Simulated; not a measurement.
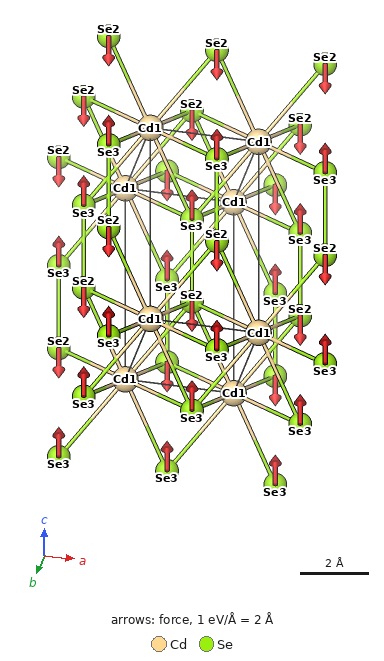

Starting geometry of solid CdSe2 (a generated structure, set up in P4/mmm) (coarse preliminary run) with the computed forces as red arrows. A ball-and-stick model of the cell of the calculation, seen from a free direction.

Method: DFT PBE, scalar-relativistic, plane waves, PAW. (plane-wave cutoff 420 eV; k-point mesh 6 × 6 × 4; occupations gaussian; smearing width 0.1 eV; no spin polarisation; cell and atoms relaxed; force threshold 0.04 eV/Å; at most 70 steps)

Is this structure relaxed? If not, where do the atoms go?

Answer. It isn't relaxed: the largest force vector, on Se atoms, is 0.54 eV/Å. The atoms end up moving mostly along the starting forces (cosine between the two patterns 1.00). The largest moves relative to the cell, 0.11 Å, are those of Se2 and Se3. Se2 goes along −c. Cd stays in place. The volume changes by +2.6 %, with a = b 3.284 → 3.707 Å (+12.9 %), c 6.808 → 5.478 Å (−19.5 %). Near-neighbour distances that change, for instance: Se2–Se3 3.871 → 2.895 Å, Se2–Se2 3.284 → 3.707 Å, Se2–Se3 (another image) 2.937 → 2.584 Å, Cd1–Se2 3.023 → 2.994 Å. Among the angles between lasting bonds that change: Cd1–Se3–Cd1 100.4° → 122.2°, Cd1–Se3–Se2 129.8° → 118.9°, Cd1–Se3–Cd1 65.8° → 76.5°. The space group stays P4/mmm (No. 123). After 6 accepted moves (8 points after the start) the energy has fallen by 0.802 eV per cell of the calculation. Largest force component: 0.54 eV/Å at the start, 0.018 eV/Å at the end. Pressure: −1.05 GPa at the start and −0.05 GPa at the end. The line search rejected the trial step at point 5 of the run, counted from 0. At 1 point the geometry stayed and the basis and grid were re-selected for the new cell (energy shift of 4.9 meV per cell of the calculation at most each time).

The PBE cell relaxation behind this (3 atoms in its input) needed 71 s (wall time) on one thread of Arm Neoverse N1, with a peak memory of 0.37 GiB. Launch command: `dft run input.yaml --threads 1 --pin off --max-ram 2048MiB --backend cpu --events-out ev --progress --plain --runs-dir out`. The host was shared, so the time is rough. The program was a development build.
